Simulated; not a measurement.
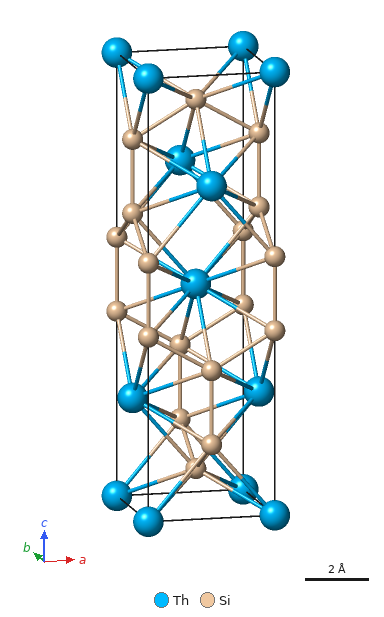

Crystal structure, ball-and-stick style, seen slightly off an axis. The conventional unit cell is outlined; an atom on or near a face, edge or corner is repeated at each equivalent position.

Unit-cell dimensions: a = 4.180 Å, b = 4.180 Å, c = 14.533 Å, α = 90.00°, β = 90.00°, γ = 90.00°.

> Which compound is drawn?

ThSi2. The cell holds 4 Th, 8 Si, counting shared atoms by their share.

> Lattice type?

Body-centred tetragonal.

> Name the space group.

I4_1/amd (No. 141), with Th on 4a and Si on 8e.

> Describe the bonded network.

The bonds build a three-dimensional framework.

The starting point was a structure type known for this compound. It was relaxed at fixed volume with DFT PBEsol, scalar-relativistic, plane waves, PAW.

At this level of theory the cell isn't at rest (stretched, at -6 GPa), so its distances can differ from those at equilibrium, the more so the softer the solid.

Time and hardware: a run of the PBEsol fixed-volume relaxation behind this (6 atoms in its input) needed 2.9 s on 4 threads of Intel Xeon Platinum 8559C (Emerald Rapids), with a peak memory of 0.56 GiB. The host was shared, and the program was a development build.
